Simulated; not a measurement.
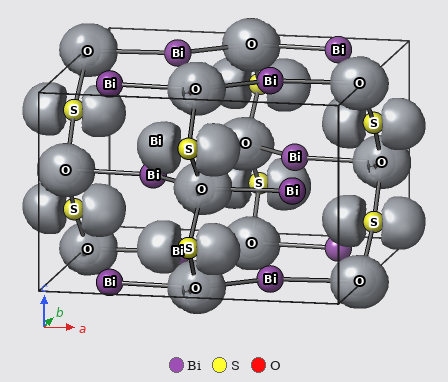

Figure 1: Bi2SO2. Isosurface of the electron localisation function at 0.75 (grey), seen slightly off an axis. Only the valence region is drawn (cores and ρ < 0.01 e/Å³ removed). Sticks mark near contacts.

Space group Ibam; a cell that goes back to a database of computed crystals (as listed there, or changed since), not necessarily the ambient phase; started from the K2SiP2-72 prototype, which need not be the ambient phase.

Computed with an electronic-structure code, DFT, r2SCAN+rVV10, plane waves, PAW.

Core electrons are frozen (PAW), and the valence fields are smoothed inside the atomic spheres.

```yaml
crystal:
  lattice:
    - [8.35628, 0.00000, 0.00000]
    - [0.00000, 9.10953, 0.00000]
    - [0.00000, 0.00000, 5.51563]
  atoms:
    - { symbol: Bi, position: [0.19526, 0.17433, 0.00000] }
    - { symbol: Bi, position: [0.69526, 0.67433, 0.50000] }
    - { symbol: Bi, position: [0.30474, 0.32567, 0.50000] }
    - { symbol: Bi, position: [0.80474, 0.82567, 0.00000] }
    - { symbol: Bi, position: [0.69526, 0.32567, 0.00000] }
    - { symbol: Bi, position: [0.19526, 0.82567, 0.50000] }
    - { symbol: Bi, position: [0.30474, 0.67433, 0.00000] }
    - { symbol: Bi, position: [0.80474, 0.17433, 0.50000] }
    - { symbol: S, position: [0.50000, 0.00000, 0.25000] }
    - { symbol: S, position: [0.00000, 0.50000, 0.75000] }
    - { symbol: S, position: [0.00000, 0.50000, 0.25000] }
    - { symbol: S, position: [0.50000, 0.00000, 0.75000] }
    - { symbol: O, position: [0.00987, 0.65221, 0.00000] }
    - { symbol: O, position: [0.50987, 0.15221, 0.50000] }
    - { symbol: O, position: [0.00987, 0.34779, 0.50000] }
    - { symbol: O, position: [0.50987, 0.84779, 0.00000] }
    - { symbol: O, position: [0.49013, 0.15221, 0.00000] }
    - { symbol: O, position: [0.99013, 0.65221, 0.50000] }
    - { symbol: O, position: [0.99013, 0.34779, 0.00000] }
    - { symbol: O, position: [0.49013, 0.84779, 0.50000] }
```

Q: Where are the electrons localised?

A: At this value the surface marks out eight lobes on S, pointing away from the bonds (lone pairs) and eight regions wrapped around O (the valence shell of each), counted in one cell of 20 atoms. Any copies at cell faces, edges or corners count once. Along the contacts the grid gives the following. S–O (1.96 Å): the ELF peaks at about 0.80 in the valence shell of O, 0.6 Å from its nucleus, and drops to about 0.55 between the two atoms. Bi–O (2.33 Å): the ELF peaks at about 0.85 in the valence shell of O, 0.6 Å from its nucleus, and drops to about 0.20 between the two atoms: no shared electron pair shows on this line.

Cost: the r2SCAN+rVV10 single point behind this (10 atoms in its input) needed 18 s of wall time on 4 threads of Intel Xeon 6975P-C (Granite Rapids), with a peak memory of 1.9 GiB. Launch command: `dft run input.yaml --threads 4 --pin off --max-ram 4608MiB --backend cpu --events-out ev --progress --plain --runs-dir out`. The host was shared, and the program was a development build.
